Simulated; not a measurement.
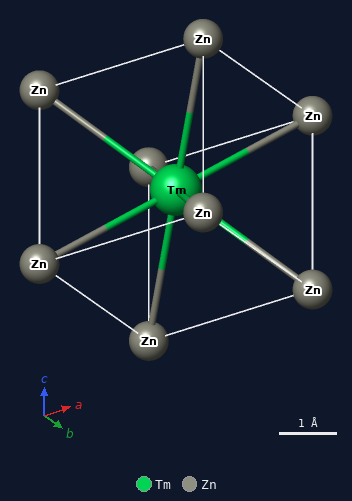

Normal modes of a crystal of TmZn (a generated structure), space group Pm-3m (No. 221), at the zone centre. A ball-and-stick model of the cell of the calculation, seen from a free direction.

Method: DFT PBE, scalar-relativistic, plane waves, PAW; 4f electrons in the core of a trivalent norm-conserving potential.

The input:
```yaml
crystal:
  lattice:
    - [3.5087502636, 0.0, 0.0]
    - [0.0, 3.5087502636, 0.0]
    - [0.0, 0.0, 3.5087502636]
  atoms:
    - { symbol: Tm, position: [0.5, 0.5, 0.5] }
    - { symbol: Zn, position: [0.0, 0.0, 0.0] }
basis:
  ecutwfc: 690
kpoints:
  mp_grid: { grid: [16, 16, 16] }
hamiltonian:
  xc: pbe
  pseudopotentials:
    kind: paw
    paw: { Tm: "pseudopotentials/pbe/nc/lanthanide_3plus/Tm.nc.paw" }
scf:
  occupations: { method: fermi_dirac, width: 0.15 }
output:
  eigenvalues: true
phonons:
  method: dfpt
  eigenvectors: true
```

Command:
```bash
dft run input.yaml --threads 1 --pin off --max-ram 2560MiB --backend cpu --events-out ev --progress --plain --runs-dir out
```

The frequencies depend somewhat on the k-mesh and the smearing.

Q: Give the spectrum at this point.

A: The calculation's cell holds 2 atoms, so there are 3 optical modes, in 1 level. The optical modes span T₁u. No level is unstable.

```
level  symmetry  frequency (cm⁻¹)         activity
    1       T₁u               137  infrared-active
```

The crystal is a metal, so free carriers screen the infrared response.

The displacement patterns (one member of each degenerate set):

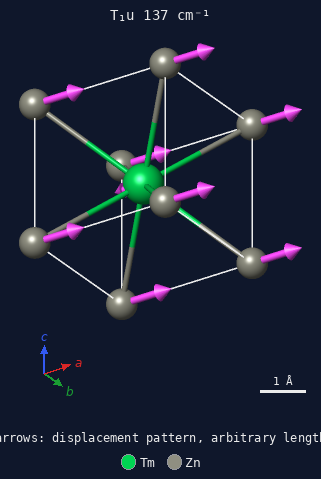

Time and hardware: the PBE phonon run behind this needed 4.6 min of wall time on one thread of Intel Xeon at 2.5 GHz (Skylake/Cascade Lake), with a peak memory of 1.7 GiB. The host was shared, so the time is rough. The program was a development build.
